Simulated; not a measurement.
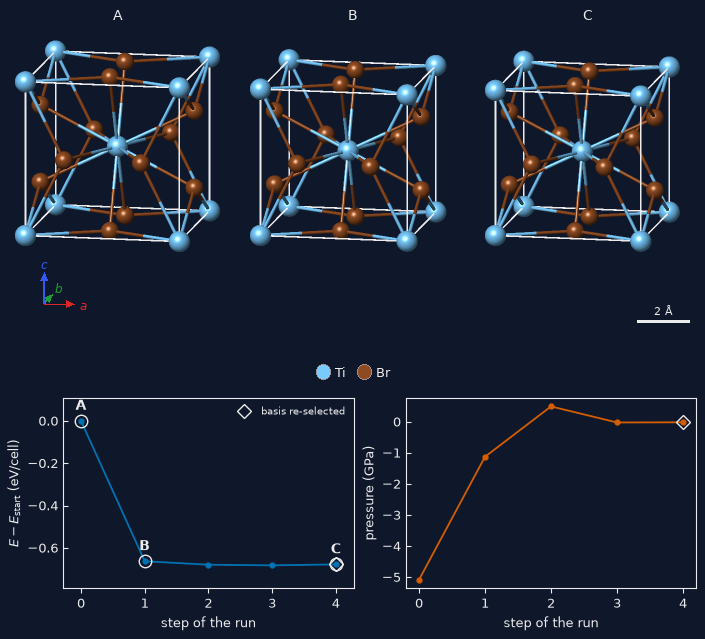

Frames of a relaxation of crystalline TiBr$_{3}$ (built on the A15_223 type) (coarse preliminary run), marked on the history of the run. The picture is a ball-and-stick view of the cell of the calculation, seen slightly off an axis.

Case: A15 type (Pm-3n, No. 223).

Computed with DFT PBE, scalar-relativistic, plane waves, PAW. Set-up: plane-wave cutoff 420 eV; k-point mesh 4 × 4 × 4; occupations gaussian; smearing width 0.1 eV; collinear spin; cell and atoms relaxed; force threshold 0.04 eV/Å; at most 70 steps.

**What happens along the run?**

The atoms keep their places relative to the cell (all moves are under 0.005 Å). The volume changes by −15.8 %, with a = b = c 6.115 → 5.775 Å (−5.6 %). Among the contacts that change: Br–Ti 3.418 → 3.228 Å. The space group stays Pm-3n (No. 223). Over 3 accepted moves (4 points after the start) the energy falls by 0.678 eV per cell of the calculation. All forces vanish by symmetry, so only the cell relaxes. Pressure: −5.09 GPa at the start and −0.02 GPa at the end. The SCF was repeated once at an unchanged geometry on a basis and grid sized afresh for the cell, which shifted the energy by 4.4 meV per cell of the calculation at most. Energy changes below include the shifts from bases selected anew. From step 0 to 1: volume −13.5 %, energy −0.663 eV per cell of the calculation. From step 1 to 4: volume −2.6 %, energy −15.1 meV per cell of the calculation.

```csv
step,"E − E(0), meV/atom","pressure, GPa","volume, Å³/atom",note
0,0.00,-5.09,28.585,
1,-82.90,-1.13,24.719,
2,-84.97,0.49,23.804,
3,-85.33,-0.02,24.075,
4,-84.78,-0.02,24.075,"same geometry, new basis"
```

Timing: the PBE cell relaxation behind this (8 atoms in its input) needed 39 s on one thread of Intel Xeon 6975P-C (Granite Rapids), with a peak memory of 0.63 GiB. The command was `dft run input.yaml --threads 1 --pin off --max-ram 2560MiB --backend cpu --events-out ev --progress --plain --runs-dir out`. The host was shared, so the time is rough. The program was a development build.
